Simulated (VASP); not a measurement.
**What a change does: single-point calculation on Ni**

System: Ni (Im-3m, 2 atoms in the cell).
Method of run 1: Kohn-Sham DFT of a periodic cell, revPBE, VASP PAW PBE potentials, recommended, spin-polarised (VASP 6.6.1).

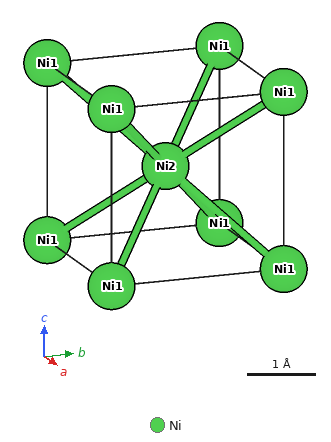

Fig. 1: The structure as given in the input (ball-and-stick view of the cell of the calculation, seen slightly off an axis; atoms are numbered from 1 in the order of the input).

INCAR, run 1:
```
SYSTEM = Ni
ALGO = Normal
EDIFF = 1E-6
ENCUT = 520
GGA = RE
ISIF = 2
ISMEAR = -1
ISPIN = 2
LASPH = .True.
LCHARG = .False.
LMAXMIX = 4
LORBIT = 11
LREAL = .False.
LWAVE = .False.
MAGMOM = -0.599 -0.599
NBANDS = 21
NELM = 150
PREC = Accurate
SIGMA = 0.05
```

KPOINTS, run 1:
```
k-points
0
Gamma
  13 13 13
  0 0 0
```

POSCAR, run 1:
```
Ni
1.0
    2.7345354159      0.0000000000      0.0000000000
    0.0000000000      2.7345354159      0.0000000000
    0.0000000000      0.0000000000      2.7345354159
Ni
2
Direct
    0.0000000000      0.0000000000      0.0000000000
    0.5000000000      0.5000000000      0.5000000000
```

Command:
```bash
cat potpaw_PBE.64/Ni/POTCAR > POTCAR
mpirun -np 1 vasp_std > vasp.out
```

Hardware: 1 thread of Intel Xeon (Granite Rapids), 176 GiB of memory available, shared host.

OSZICAR and lines of OUTCAR (run 1):
```
N       E                     dE             d eps       ncg     rms          rms(c)
DAV:   1     0.973077523799E+02    0.97308E+02   -0.84742E+03  7728   0.132E+03
DAV:   2    -0.595110659624E+01   -0.10326E+03   -0.95568E+02  7176   0.237E+02
DAV:   3    -0.115569638909E+02   -0.56059E+01   -0.53975E+01  7966   0.624E+01
DAV:   4    -0.116331209848E+02   -0.76157E-01   -0.76091E-01  8164   0.680E+00
DAV:   5    -0.116353481956E+02   -0.22272E-02   -0.22271E-02  8158   0.117E+00    0.141E+01
DAV:   6    -0.102826430411E+02    0.13527E+01   -0.56931E+00  8244   0.503E+01    0.729E+00
DAV:   7    -0.986977793692E+01    0.41287E+00   -0.11357E+00  8339   0.195E+01    0.314E+00
DAV:   8    -0.983548303277E+01    0.34295E-01   -0.14074E-02 10411   0.204E+00    0.125E+00
DAV:   9    -0.983376377322E+01    0.17193E-02   -0.10979E-03  9219   0.356E-01    0.399E-01
DAV:  10    -0.983356039641E+01    0.20338E-03   -0.43339E-04 11110   0.305E-01    0.635E-02
DAV:  11    -0.983357043830E+01   -0.10042E-04   -0.27814E-05  8805   0.531E-02    0.266E-02
DAV:  12    -0.983357138445E+01   -0.94615E-06   -0.53555E-06  8959   0.353E-02
   1 F= -.98335714E+01 E0= -.98205602E+01  d E =-.260224E-01  mag=    -1.0726
[... from OUTCAR:]
  free energy    TOTEN  =        -9.83357138 eV
  energy without entropy =       -9.80754894  energy(sigma->0) =       -9.82056016
 E-fermi :  10.2408     XC(G=0): -13.5333     alpha+bet :-17.5190
  free  energy   TOTEN  =        -9.8335713845 eV
  energy  without entropy=       -9.8075489372  energy(sigma->0) =       -9.82056016
```

The input of run 2 differs as follows (lines with − go, lines with + come):
```diff
-k-points
+Automatic mesh
-    2.7345354159      0.0000000000      0.0000000000
-    0.0000000000      2.7345354159      0.0000000000
-    0.0000000000      0.0000000000      2.7345354159
+    2.6943158174      0.0000000000      0.0000000000
+    0.0000000000      2.6943158174      0.0000000000
+    0.0000000000      0.0000000000      2.6943158174
```

Predict how the results change.

With the same functional and potentials, run 2 lies 74.9 meV per atom higher (other lines of the input change too). The net moment of the cell goes from −1.07 to −0.94 μB. The pressure goes from 20.93 to 33.76 GPa. The volume per atom goes from 10.22 to 9.78 Å³. The SCF takes 15 iterations against 12. The plane waves at Γ go from 559.0 to 538.0. On the same kind of shared host run 2 took about 2.1 times as long.

OSZICAR and lines of OUTCAR (run 2):
```
N       E                     dE             d eps       ncg     rms          rms(c)
DAV:   1     0.988399497835E+02    0.98840E+02   -0.83882E+03  7818   0.134E+03
DAV:   2    -0.558641607118E+01   -0.10443E+03   -0.96590E+02  7196   0.241E+02
DAV:   3    -0.113899005338E+02   -0.58035E+01   -0.55857E+01  7926   0.636E+01
DAV:   4    -0.114679618391E+02   -0.78061E-01   -0.77980E-01  8073   0.696E+00
DAV:   5    -0.114702424635E+02   -0.22806E-02   -0.22805E-02  8156   0.119E+00    0.150E+01
DAV:   6    -0.100682674598E+02    0.14020E+01   -0.51866E+00  8254   0.487E+01    0.696E+00
DAV:   7    -0.972577854175E+01    0.34249E+00   -0.95800E-01  8392   0.182E+01    0.340E+00
DAV:   8    -0.968536587952E+01    0.40413E-01   -0.14190E-02 10483   0.219E+00    0.113E+00
DAV:   9    -0.968353735992E+01    0.18285E-02   -0.95887E-04  8637   0.285E-01    0.353E-01
DAV:  10    -0.968331619867E+01    0.22116E-03   -0.31599E-04 10496   0.224E-01    0.132E-01
DAV:  11    -0.968377448442E+01   -0.45829E-03   -0.51556E-04 10440   0.386E-01    0.597E-02
DAV:  12    -0.968375818239E+01    0.16302E-04   -0.39915E-05  9936   0.804E-02    0.354E-02
DAV:  13    -0.968376831270E+01   -0.10130E-04   -0.89119E-06  9937   0.333E-02    0.167E-02
DAV:  14    -0.968377170406E+01   -0.33914E-05   -0.25677E-06  6169   0.299E-02    0.234E-03
DAV:  15    -0.968377200606E+01   -0.30201E-06   -0.38395E-07  5017   0.525E-03
   1 F= -.96837720E+01 E0= -.96703340E+01  d E =-.268759E-01  mag=    -0.9412
[... from OUTCAR:]
  free energy    TOTEN  =        -9.68377201 eV
  energy without entropy =       -9.65689606  energy(sigma->0) =       -9.67033404
 E-fermi :  10.9082     XC(G=0): -13.8053     alpha+bet :-18.3153
  free  energy   TOTEN  =        -9.6837720061 eV
  energy  without entropy=       -9.6568960644  energy(sigma->0) =       -9.67033404
```

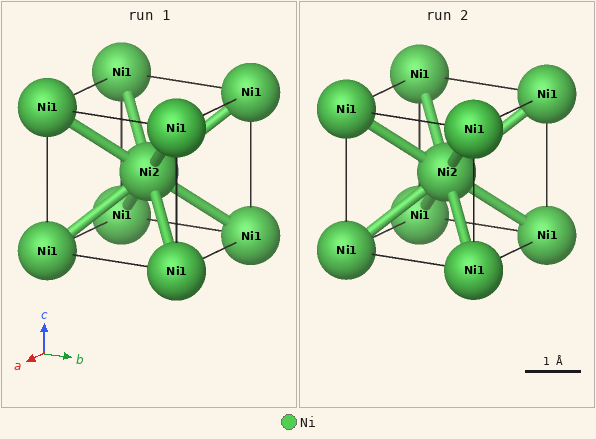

Fig. 2: The two input geometries at one scale (ball-and-stick view of the cell of the calculation, seen at an oblique angle). The atoms keep their places relative to the cell (all moves are under 0.005 Å). The drawn cell changes as follows: a = b = c 2.735 → 2.694 Å (−1.5 %); the volume changes by −4.3 %. Among the contacts that change: Ni1–Ni2 2.368 → 2.333 Å.

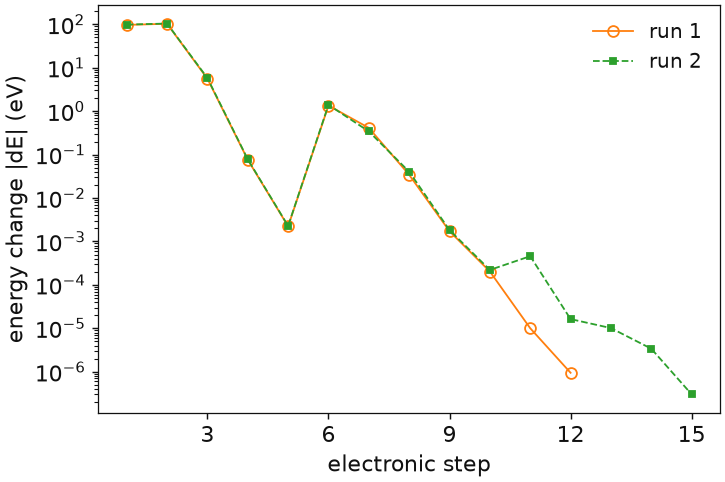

Fig. 3: Convergence of the two runs: energy change |dE| against the electronic step. Run 1 takes 12 steps in all, and run 2 takes 15.

The two runs side by side:

| quantity | run 1 | run 2 |
| --- | --- | --- |
| outcome | converged | converged |
| free energy per atom (eV) | −4.9168 | −4.8419 |
| energy per atom, smearing taken to zero (eV) | −4.9103 | −4.8352 |
| gap on the mesh (eV) | 0.00 | 0.00 |
| net moment of the cell (μB) | −1.07 | −0.94 |
| pressure (GPa) | 20.93 | 33.76 |
| volume per atom (Å³) | 10.22 | 9.78 |
| largest force (eV/Å) | 0.000 | 0.000 |
| SCF iterations | 12 | 15 |
| irreducible k-points | 84 | 84 |
| plane waves at Γ | 559 | 538 |

For run 1: The cell is under a pressure of 21 GPa at this level, so it is not at its equilibrium volume. For run 2: The cell is under a pressure of 34 GPa at this level, so it is not at its equilibrium volume.

Of two timed runs behind this (revPBE single point; inputs of 2 atoms), the shorter took 24 s of wall time and the longer 48 s, on one MPI rank of Intel Xeon 6975P-C (Granite Rapids). The machines were shared with other jobs, which can slow a run.
